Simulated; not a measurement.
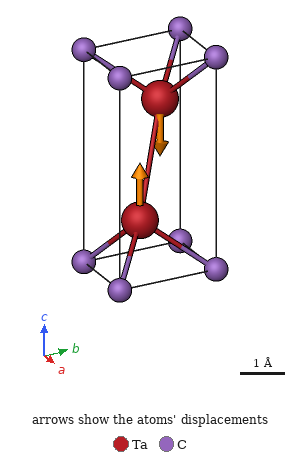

One vibrational mode of solid Ta2C (a generated structure) at the zone centre. The orange arrows are the displacements of the atoms (eigenvector over the root of the mass), of arbitrary overall length and sign. Style: ball-and-stick. Shown: the cell of the calculation, slightly off an axis.

Method: DFT PBE, scalar-relativistic, plane waves, PAW.

Input
```yaml
crystal:
  lattice:
    - [3.1228723677, 0.0, 0.0]
    - [-1.5614361838, 2.7044868032, 0.0]
    - [0.0, 0.0, 4.9608596075]
  atoms:
    - { symbol: Ta, position: [0.3333333333, 0.6666666667, 0.7473618015] }
    - { symbol: Ta, position: [0.6666666667, 0.3333333333, 0.2526381985] }
    - { symbol: C, position: [0.0, 0.0, 0.0] }
basis:
  ecutwfc: 420
kpoints:
  mp_grid: { grid: [18, 18, 10] }
hamiltonian:
  xc: pbe
scf:
  occupations: { method: fermi_dirac, width: 0.15 }
output:
  eigenvalues: true
phonons:
  method: dfpt
  eigenvectors: true
```

Command:
```bash
dft run input.yaml --threads 1 --pin off --max-ram 2560MiB --backend cpu --events-out ev --progress --plain --runs-dir out
```

The frequencies depend somewhat on the k-mesh and the smearing.

Give the symmetry, activity and frequency of this mode.

Answer. This is the A₁g mode at 212 cm⁻¹, optical level 2 of 4, counted from below, Raman-active by symmetry. The C atoms stay at rest; all motion is along c; atoms of one kind move against one another, with no net shift of their sublattice.

Time and hardware: the PBE phonon run behind this needed 6.8 min of wall time on one thread of Intel Xeon at 2.7 GHz, with a peak memory of 1.9 GiB. The host was shared, and the program was a development build.
